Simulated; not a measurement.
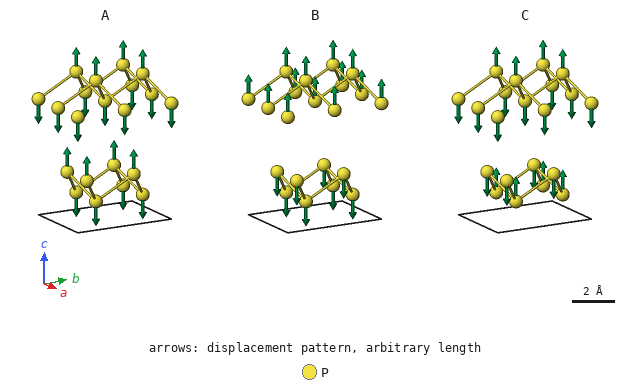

Modes of a free-standing layer of P (a generated structure), space group P-3m1 (No. 164), at the zone centre. The green arrows are the displacements of the atoms (eigenvector over the root of the mass), of arbitrary overall length and sign. Style: ball-and-stick. Shown: the 2 × 2 repeat of the cell, outlined in the plane, without the vacuum, slightly off an axis.

The calculation used DFT PBE+D3(BJ), scalar-relativistic, plane waves, PAW.

Frequencies are those without the non-analytic (LO–TO) term.

### Give the symmetry species and the selection rules of each.

A is A₁g, Raman-active by symmetry (539 cm⁻¹). B is A₁g, Raman-active by symmetry (42 cm⁻¹). C is A₂u, infrared-active by symmetry (538 cm⁻¹). The crystal has a centre of inversion, so no mode is both.

The PBE+D3(BJ) phonon run behind this needed 8.7 min of wall time on one thread of Arm Neoverse V1, with a peak memory of 0.95 GiB. The host was shared, and the program was a development build.
